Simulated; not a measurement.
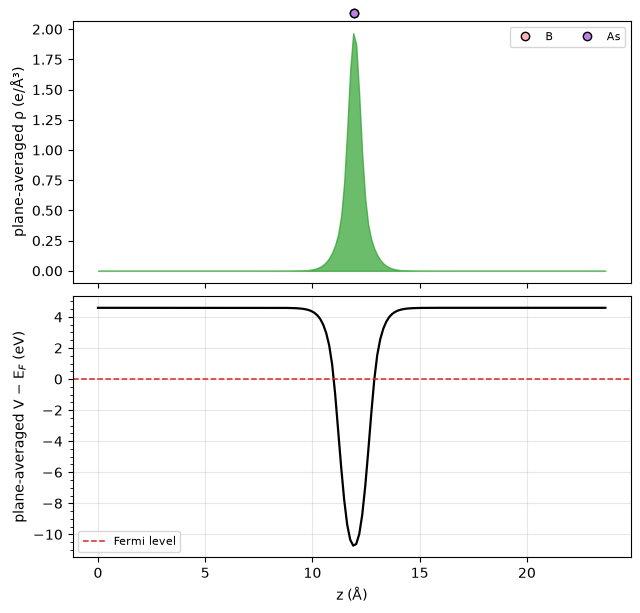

Figure. BAs (slab). Plane average of the electrostatic potential (local pseudopotential plus Hartree) felt by an electron and of the valence pseudo-density across the slab. Circles mark the heights of the atoms.

Theory: DFT PBEsol, scalar-relativistic, plane waves, PAW.

The density is the valence pseudo-density of a PAW calculation; it isn't the true density close to the nuclei.

```xyz
2
Lattice="3.3619 0.0000 0.0000 -1.6809 2.9115 0.0000 0.0000 0.0000 23.8000" Properties=species:S:1:pos:R:3 pbc="T T T"
B     0.0000    1.9410    9.0000
As    1.6809    0.9705    9.0000
```

How far above the Fermi level of the calculation is the vacuum level?

Answer. 4.6 eV. The slab has a gap, so where the Fermi level lies in it, or at its edge, is a convention, and this isn't a work function in the metallic sense.

What are the slab's thickness and the vacuum gap?

Answer. The outermost nuclei are 0.0 Å apart, in 1 atomic plane; the rest of the cell's height, 23.8 Å, is vacuum.

The PBEsol cell relaxation behind this (2 atoms in its input) needed 13 s (wall time) on 4 threads of Intel Xeon Platinum 8488C (Sapphire Rapids), with a peak memory of 0.53 GiB. The host was shared, and the program was a development build.
